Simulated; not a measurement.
```
La Sb
1.0
    -3.27451    0.00000   -3.27451
    -3.27451    0.00000    3.27451
     0.00000    6.54903    0.00000
La Sb
2 2
Direct
  0.50000 0.50000 0.00000
  0.00000 0.00000 0.50000
  0.00000 0.00000 0.01222
  0.50000 0.50000 0.51222
```

Space group I4mm; started from the rocksalt prototype; changed on purpose from its base cell (atom 2 (Sb) moved 0.08 A along y).

Method: DFT PBE, scalar-relativistic, plane waves, PAW.

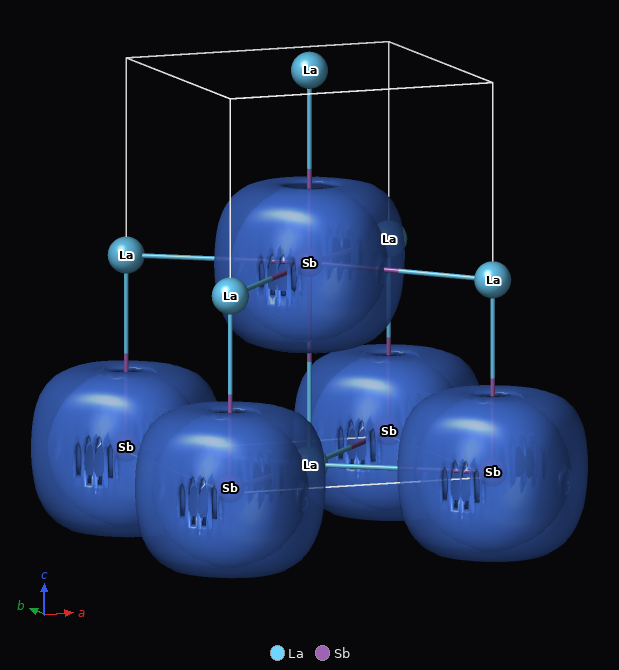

LaSb. Isosurface of the electron localisation function at 0.6 (blue), seen slightly off an axis. Core shells and regions of very low density are left out. Sticks mark near contacts.

Core electrons are frozen (PAW), and the valence fields are smoothed inside the atomic spheres.

### Where are the electrons localised?

At this value the surface marks out two regions wrapped around Sb (the valence shell of each), counted in one cell of 4 atoms. Any copies at cell faces, edges or corners count once. Profiles from the grid: La–Sb (3.19 Å): the ELF peaks at about 0.60 in the valence shell of Sb, 1.3 Å from its nucleus, and drops to about 0.25 between the two atoms (no shared electron pair shows on this line). La–Sb (3.28 Å): the ELF peaks at about 0.60 in the valence shell of Sb, 1.3 Å from its nucleus, and drops to about 0.25 between the two atoms; no shared electron pair shows on this line.

### Does the calculation make it a metal, or give it a gap?

It has no gap at the Fermi level in this calculation.

The PBE single point behind this (2 atoms in its input) needed 17 s on 2 threads of Arm Neoverse N1, with a peak memory of 0.45 GiB. The command was `dft run input.yaml --threads 2 --pin off --max-ram 3072MiB --backend cpu --events-out ev --progress --plain --runs-dir out`. The host was shared with other jobs. The program was a development build.
